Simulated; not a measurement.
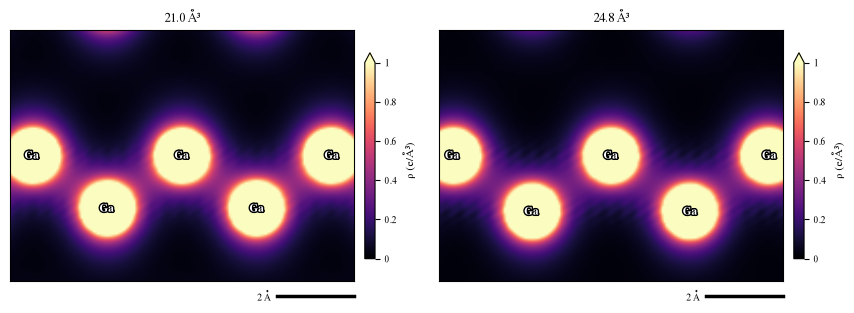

Ga. The valence electron density of cells scaled evenly to different volumes (given per atom above each panel), on the (101̄) plane of each (indices in the axes of the cell below), at one length scale and on one colour scale.

A generated structure, not necessarily the stable one.

These are results of DFT, PBEsol, plane waves (420 eV) with PAW, scalar-relativistic, not measurements.

The density is the valence pseudo-density of a PAW calculation; it isn't the true density close to the nuclei.

The largest cell:

```cif
data_structure
_symmetry_space_group_name_H-M 'P 1'
_symmetry_Int_Tables_number 1
_cell_length_a 4.1247
_cell_length_b 4.1247
_cell_length_c 4.1247
_cell_angle_alpha 60.000
_cell_angle_beta 60.000
_cell_angle_gamma 60.000
_cell_volume 49.62
loop_
_atom_site_label
_atom_site_type_symbol
_atom_site_fract_x
_atom_site_fract_y
_atom_site_fract_z
_atom_site_occupancy
Ga1 Ga 0.12500 0.12500 0.12500 1
Ga2 Ga 0.87500 0.87500 0.87500 1
```

| volume (Å³/atom) | Ga–Ga contact in the plane (Å) | ρ at its midpoint (e/Å³) | 
| --- | --- | --- |
| 20.99 | 2.389 | 0.418 | 
| 23.86 | 2.493 | ? | 
| 24.81 | 2.526 | 0.341 | 

**What values belong in the row with question marks?**

Over the known rows ln ρ falls by 1.49 per Å of Ga–Ga distance (the line through the two), which gives 0.358 e/Å³ at 2.493 Å; the calculation gives 0.356 e/Å³.

Timing: 3 timed runs behind this (inputs of 2 atoms) took 1.5 to 3 s of wall time each, on 2 threads of Arm Neoverse V1. The hosts were shared with other jobs. The program was a development build.
